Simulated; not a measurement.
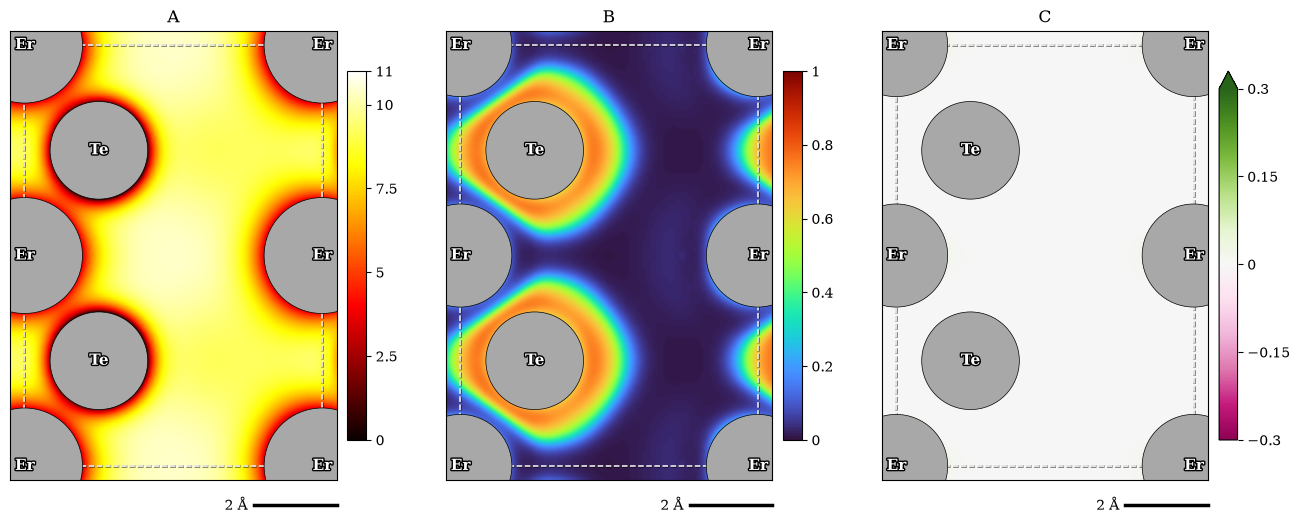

ErTe: 3 fields on the (101) plane of the conventional cell, with unlabelled colour scales. Grey discs cover the atomic cores.

Space group F-43m; started from the zincblende prototype, which need not be the ambient phase; the SCF solution may not be the lowest one; Hubbard U of 6 eV on Er f only; spin-polarised.

All numbers below come from an electronic-structure code, DFT PBE+U, scalar-relativistic, plane waves, PAW.

Question: The panels show electron localisation function, electrostatic potential energy of an electron and spin density in some order. Assign them.

Answer: Panel A: electrostatic potential energy of an electron (low next to the atoms, rising into the space between them). Panel B: electron localisation function. Panel C: spin density (confined to the magnetic sites and close to zero elsewhere). From the grid: Er–Te (3.11 Å): the ELF peaks at about 0.75 in the valence shell of Te, 1.3 Å from its nucleus, and drops to about 0.10 between the two atoms.

Cost: the run behind this (2 atoms in its input, 2 SCF iterations) took 47 s (wall time) on 2 threads of Arm Neoverse V2, with a peak memory of 0.66 GiB. The host was shared, and the program was a development build.
